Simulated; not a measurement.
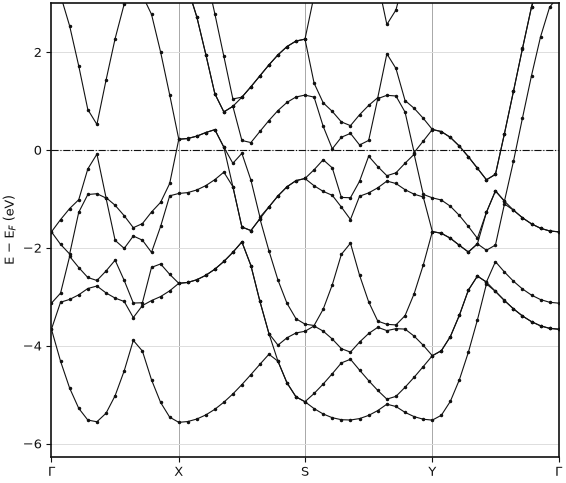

Band structure. Energies are counted from the Fermi level.

Q: Which of these calculations gave it?
A. ZnH2O2 (sheet), 5 atoms in the cell; PBE
B. B (sheet), 2 atoms in the cell; PBE
C. Te (sheet), 3 atoms in the cell; PBE

A: C. A metal: 4 bands cross the Fermi level along this path. At Y the nearest levels lie 0.98 eV below and 0.42 eV above the Fermi level.

Level of theory: DFT PBE, scalar-relativistic, plane waves, PAW, no spin polarisation, 14×6×1 k mesh, 420 eV cutoff.

The structure is an invented one, so it need not be a known or stable phase.

Timing: 3 timed runs behind this (PBE single point) needed 22 s to 2.1 min of wall time each, on one thread of various AMD EPYC and Intel Xeon processors. Shared hosts; development build.
